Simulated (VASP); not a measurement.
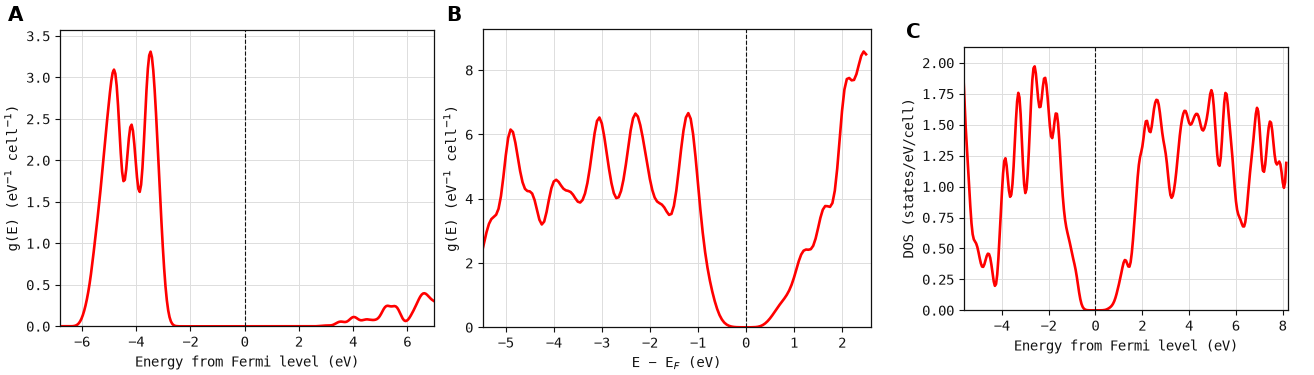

Three computed total densities of states (energies from the Fermi level, put mid-gap where there is a gap; curves built from the levels of the k mesh are broadened by Gaussians of 0.3 to 0.4 eV).

Match each plot to its system.
1. AlAs, space group I-4m2, 2 atoms in the cell, zincblende type, epitaxial (xy) strain +2.0%; PBE, VASP
2. NaF, space group P1 (No. 1), 2 atoms in the cell, CsCl type, strained and displaced; LDA, VASP
3. WSe2, space group P6_3/mmc (No. 194), 6 atoms in the cell, 2H (MoS2) bulk type, epitaxial (xy) strain −4.0%; PBE, VASP

A is 2 (NaF: gap 6.0 eV, 2 atoms in the cell); B is 3 (WSe2: gap 1.0 eV, 6 atoms in the cell); C is 1 (AlAs: gap 1.2 eV, 2 atoms in the cell).

Wall times: LDA single point (2 atoms), 31 s; PBE single point (2 runs, 2 to 6 atoms), 23 s to 3.1 min each. They ran on one MPI rank of Intel Xeon Platinum 8488C. Each time covers all that its run computed. The hosts were shared, so the times are rough.
